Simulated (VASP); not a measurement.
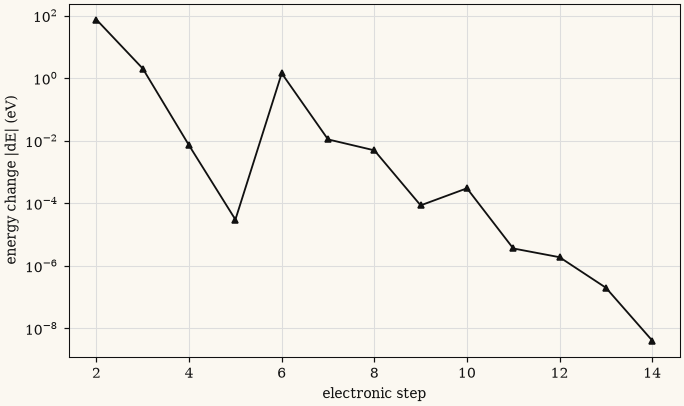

The plot shows the electronic steps of a calculation: energy change |dE|.

MgF2 (P1, 3 atoms in the cell); DFT, PBE, plane waves, PAW in VASP 6.6.1; cutoff 520 eV, 8×8×8 k-mesh, Fermi–Dirac smearing of 0.02 eV.

Q: How did this run end?

A: It converged, after 14 steps. The energy change falls unevenly and jumps up by a factor of two or more twice on the way down, most sharply at step 6 (by about 5 orders of magnitude). The jump at step 6 comes where the charge density, held fixed for the first 5 steps, starts to be updated.

Q: Read the energy change at the first and at the last step drawn.

A: It starts near 70 and ends near 4 × 10⁻⁹ eV.

Time and hardware: the PBE single point behind this (3 atoms in its input) took 1.9 min of wall time on one MPI rank of Intel Xeon Platinum 8488C. Command: `mpirun -np 1 vasp_std`. The host was shared, so the time is rough.
